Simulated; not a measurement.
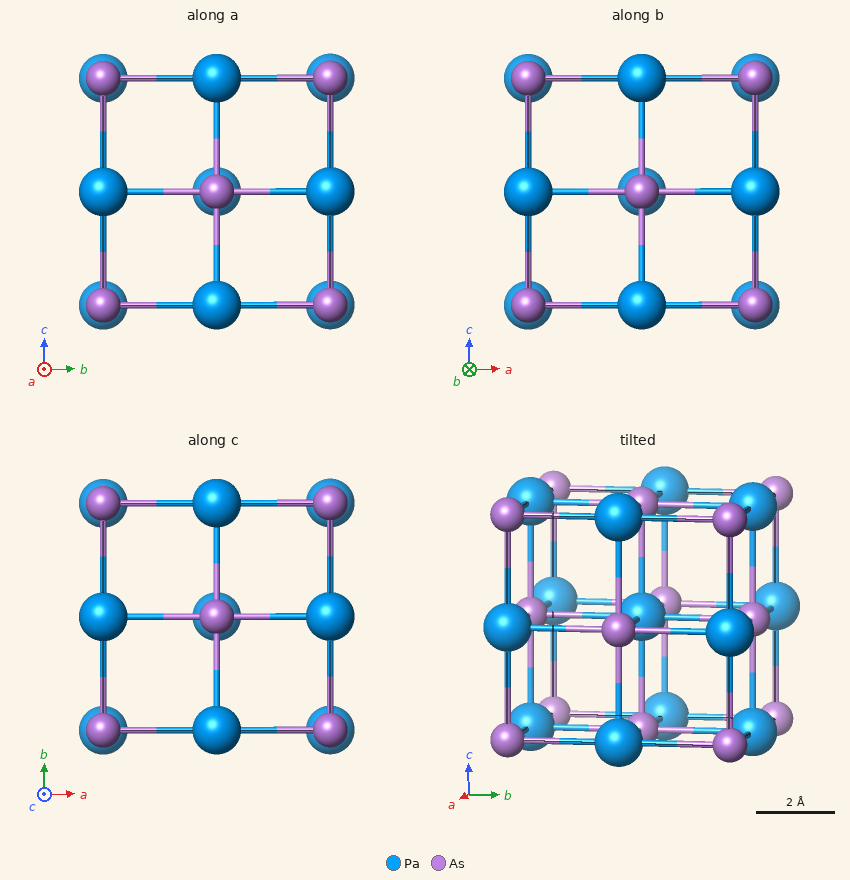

Crystal structure, ball-and-stick style, seen along the a axis, along the b axis, along the c axis and slightly off an axis. Lines trace the edges of the drawn cell (a repeat of the simulation cell).

Lattice parameters: a = 5.8653 Å, b = 5.8653 Å, c = 5.8653 Å, α = 89.916°, β = 89.916°, γ = 89.916°.

> Record the structure as a CIF in P1 with every atom of the cell.

```cif
data_structure
_symmetry_space_group_name_H-M 'P 1'
_symmetry_Int_Tables_number 1
_cell_length_a 5.8653
_cell_length_b 5.8653
_cell_length_c 5.8653
_cell_angle_alpha 89.916
_cell_angle_beta 89.916
_cell_angle_gamma 89.916
_cell_volume 201.78
loop_
_atom_site_label
_atom_site_type_symbol
_atom_site_fract_x
_atom_site_fract_y
_atom_site_fract_z
_atom_site_occupancy
Pa1 Pa 0.0000 0.0000 0.5000 1
Pa2 Pa 0.5000 0.0000 0.0000 1
Pa3 Pa 0.0000 0.5000 0.0000 1
Pa4 Pa 0.5000 0.5000 0.5000 1
As1 As 0.0000 0.0000 0.0000 1
As2 As 0.5000 0.0000 0.5000 1
As3 As 0.0000 0.5000 0.5000 1
As4 As 0.5000 0.5000 0.0000 1
```

The cell started as a structure type filled with these elements by a generator (whether the compound takes this form wasn't checked). The cell was then strained or its atoms displaced on purpose. It was relaxed at fixed volume with the program, DFT PBE, scalar-relativistic, plane waves, PAW.

At this level of theory the cell isn't at rest (stretched, at -4 GPa), so its distances can differ from those at equilibrium, the more so the softer the solid.

Run time: a run of the PBE fixed-volume relaxation behind this (2 atoms in its input) took 17 s of wall time on 2 threads of Arm Neoverse V2. Launch command: `dft run input.yaml --threads 2 --pin off --max-ram 3072MiB --backend cpu --events-out ev --progress --plain --runs-dir out`. The host was shared, so the time is rough. The program was a development build.
